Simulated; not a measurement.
# TiSi2 (Cmmm): single point with PBE

Aim: the single point of TiSi2 with PBE.

All numbers are computed with an electronic-structure code; they aren't measurements. Logs are shortened: lines on timing, memory, paths and dates and some standing lists are left out, and cuts for length are marked.

### Step 1. The cell of the first run

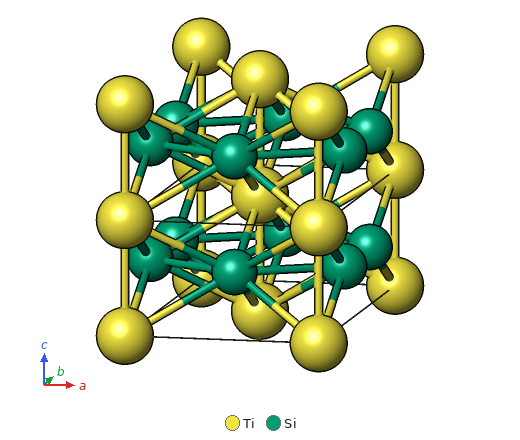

The structure, seen slightly off an axis (titanium yellow, silicon teal).

The cell was built by a generator and needn't be a form met in nature.

### Step 2. Single point, PBE (strained by -1 %)

input.yaml reads:

```yaml
crystal:
  lattice:
    - [4.3308936, 0.0, 0.0]
    - [-2.1654468, 3.78855, 0.0]
    - [0.0, 0.0, 2.56101]
  atoms:
    - { symbol: Ti, position: [0.0, 0.0, 0.0] }
    - { symbol: Si, position: [0.33333, 0.66667, 0.5] }
    - { symbol: Si, position: [0.66667, 0.33333, 0.5] }
hamiltonian:
  xc: pbe
  pseudopotentials: { kind: paw }
kpoints:
  mp_grid: { grid: [7, 7, 10] }
scf:
  occupations: { method: fermi_dirac, width: 0.05 }
output:
  forces: true
  stress: true
  eigenvalues: true
```

Potentials or basis: built-in PAW.

Launch:

```bash
dft run input.yaml --threads 2 --pin off --max-ram 5632MiB --backend cpu --events-out ev --progress --plain --runs-dir out
```

What it wrote:

```text
Warning: the atoms were moved onto the symmetric positions of the space group found under crystal.symmetry.tolerance 1.0e-5 (fractional; no operation is sought that the atoms, as they stand in a round, miss by more than twice it, and no atom is moved by as much as it), and the run uses the moved positions. Before a round's move an operation carried an atom to 4.33e-5 Å from where it should land, the largest such distance. Atom 1 (counting from 0) moved farthest, by 2.17e-5 Å; the longest move in fractions of the cell, of whichever atom, is 0.49 of the tolerance, in 1 round. To run the atoms as typed, lower crystal.symmetry.tolerance until the operations that they miss are no longer found, or set crystal.symmetry.detect: false (a key that needs symmetry detection or time reversal refuses this as the deck is read). The positions used, in the order of the run's atom list: position: [0.0, 0.0, 0.0]; position: [0.333335, 0.66667, 0.5]; position: [0.6666650000000001, 0.33333, 0.5];
Warning: RAYON_NUM_THREADS=2 ignored (pool sized by the plan → 2); use --threads N
Engine: dft, x86_64-unknown-linux-gnu
Pseudopotentials: kind: paw
Pseudopotential: Ti, paw, valence charge 12, recommended cutoff 420 eV (normal), Ti.paw
Pseudopotential: Si, paw, valence charge 4, recommended cutoff 420 eV (normal), Si.paw
Functional definition: PBE
  parameter kappa = 0.804
  parameter beta = 0.06672455060314922
  exchange = pbe_x(kappa = kappa, mu = beta*pi^2/3)
  correlation = pbe_c(beta = beta)
Crystal: 3 atoms, lattice volume = 42.021 Å³
Basis set: ecut = 420 eV, 839 PW (Γ), exchange–correlation on 60×60×36 points (8 copies of the dense FFT grid, shifted against one another)
Bands: 14, of which v1, the nominal top of the filled ones, is band 10 counted from 1 (9 counted from 0)
Symmetry: 8 space group operations
Space group: Cmmm (ITA 65), of the structure as read, at distance tolerance 3.5e-5 Å
k-points: 96 of 490
Non-local potential: Ti, projectors of the file, l = 0: 3, l = 1: 2, l = 2: 3, l = 3: 1
Non-local potential: Si, projectors of the file, l = 0: 2, l = 1: 2, l = 2: 2
PAW form: soft (Blöchl's): semilocal exchange-correlation on the pseudo side does not see the compensation charge
PAW one-centre angular grid: Ti, 590 points (default); XC on 64 Gauss nodes
PAW one-centre angular grid: Si, 110 points (default); XC on 64 Gauss nodes
Initial density: superposition of atomic densities (neutral atoms: chi_scale 0, normalization atom), corrected by the library's trained network
Initial wavefunctions: pseudopotential atomic-orbital guess
Functional: x = pbe(κ = 0.804, μ = 0.2195149727645171), c = pbe(β = 0.06672455060314922)
SCF iter   1: F=—  HF=-3772.026894 eV  |F-HF|=—  |Δ(HF+E_count)|=         —  Δρ=6.18e-3  dr2=1.97e-2  ethr=1.77e-3  ⟨swp⟩=5.1  Hψ=7603  notcnv=0
preconditioner: auto → none  [metal: Δε(μ)=0.017 eV  Ē_g=6.650 eV  σ=0.050 eV  W_gap=0.08  n_scr=6 (ndim 8)  ℏωp=19.8 eV  f_vac=0.000  D(μ)=1.93/eV (n_scr^D=12)  sad-step TF]
SCF iter   2: F=—  HF=-3772.025610 eV  |F-HF|=—  |Δ(HF+E_count)|=   1.28e-3  Δρ=3.79e-3  dr2=8.66e-3  ethr=9.84e-5  ⟨swp⟩=1.1  Hψ=2117  notcnv=0
SCF iter   3: F=—  HF=-3772.024614 eV  |F-HF|=—  |Δ(HF+E_count)|=   9.96e-4  Δρ=3.84e-4  dr2=3.82e-5  ethr=4.33e-5  ⟨swp⟩=2.0  Hψ=1764  notcnv=0
SCF iter   4: F=—  HF=-3772.024582 eV  |F-HF|=—  |Δ(HF+E_count)|=   3.21e-5  Δρ=1.00e-4  dr2=3.57e-6  ethr=1.91e-7  ⟨swp⟩=2.0  Hψ=2244  notcnv=0
SCF iter   5: F=—  HF=-3772.024581 eV  |F-HF|=—  |Δ(HF+E_count)|=   1.04e-6  Δρ=1.88e-5  dr2=2.36e-7  ethr=1.78e-8  ⟨swp⟩=2.9  Hψ=2408  notcnv=0
SCF iter   6: F=-3772.024581 eV  HF=-3772.024581 eV  |F-HF|=1.51e-8  |Δ(HF+E_count)|=   2.72e-8  Δρ=4.42e-6  dr2=1.96e-8  ethr=5.00e-10  ⟨swp⟩=4.2  Hψ=4491  notcnv=0
SCF 1 converged in 6 iterations: F = -3772.024581 eV  dr2 = 1.96e-8
SCF converged after 6 iterations
Free energy (F): -3772.024581 eV
Harris-Foulkes:  -3772.024581 eV  (|F-HF|=1.51e-8)
Internal energy: -3772.008697 eV  (E = F + TS)
E sigma→0 (E₀):  -3772.016639 eV
Entropy (-TS):   -0.015884 eV (-5.295 meV/atom)
Fermi energy:    13.169433 eV
--- Per-component energies (eV) ---
  E_band       = -104.466156
  E_kinetic    = 360.968220
  E_local      = -1047.082748  (includes V_loc(G=0)·N_el)
  E_nonlocal   = 59.115737
  E_hartree    = 459.941169
  E_xc         = -211.477109
  E_vxc        = -220.460753  (∫ρ·V_xc dr)
  E_paw        = -2073.677898  (= ΣΔE_a)
  E_vpaw       = -176.888295  (= ΣTr[D̂ρ^β])
  E_aug_tail   = 0.000132  (compensation charges beyond the density's cutoff)
  E_ewald      = -1319.796200
  E_smearing   = -0.015884  (= −TS)
  E_closure    = 0.000000  (closes the sum)
  Σ components = -3772.024581   (vs F -3772.024581, Δ=0.00e0)
--- Forces (eV/Å), atoms counted from 1 ---
  atom   1  Ti     0.00000000     0.00000000     0.00000000
  atom   2  Si     0.00000000     0.04072163     0.00000000
  atom   3  Si     0.00000000    -0.04072163     0.00000000
  max |Σ_I F_I| component: 1.39e-17 eV/Å
--- Stress (GPa, compression-positive) ---
        2.119910       0.000000       0.000000
        0.000000       1.152509       0.000000
        0.000000       0.000000       0.219026
  P = ⅓ Tr σ = 1.1638 GPa (11.638 kbar)
--- Band table (eV; the first three rows and the last of 96) ---
  k-point 0: bands = ["-43.5219", "-19.8482", "-19.8460", "-19.2107", "-0.1086", "7.8715", "7.8961", "8.1280", "11.4948", "12.1528", "12.2451", "16.0298", "16.0333", "16.5625"]
  k-point 1: bands = ["-43.5062", "-19.8347", "-19.8325", "-19.3181", "0.1174", "8.0692", "8.0934", "8.3404", "11.7522", "12.0383", "12.1164", "16.1449", "16.1583", "16.5099"]
  k-point 2: bands = ["-43.4648", "-19.7993", "-19.7970", "-19.5938", "0.7870", "8.6585", "8.6814", "8.9712", "11.7172", "11.7655", "11.8551", "15.4155", "16.2662", "16.3018"]
  k-point 95: bands = ["-43.3544", "-20.2792", "-19.7106", "-19.7078", "5.3930", "7.3200", "7.8563", "9.2540", "9.7930", "13.0178", "13.6399", "14.4180", "15.3217", "15.5978"]
```

It took 2.8 s on 2 threads of Intel Xeon at 2.70GHz, shared host; peak memory 0.38 GiB.

Results:

* Free energy: -3772.0246 eV
* Pressure: 1.2 GPa
* Largest force: 0.041 eV/Å
* Band gap on the k mesh: none (metal or under the smearing width)

Forces on the atoms (eV/Å):
```
Ti   0.000  0.000  0.000
Si   0.000  0.041  0.000
Si   0.000 -0.041  0.000
```
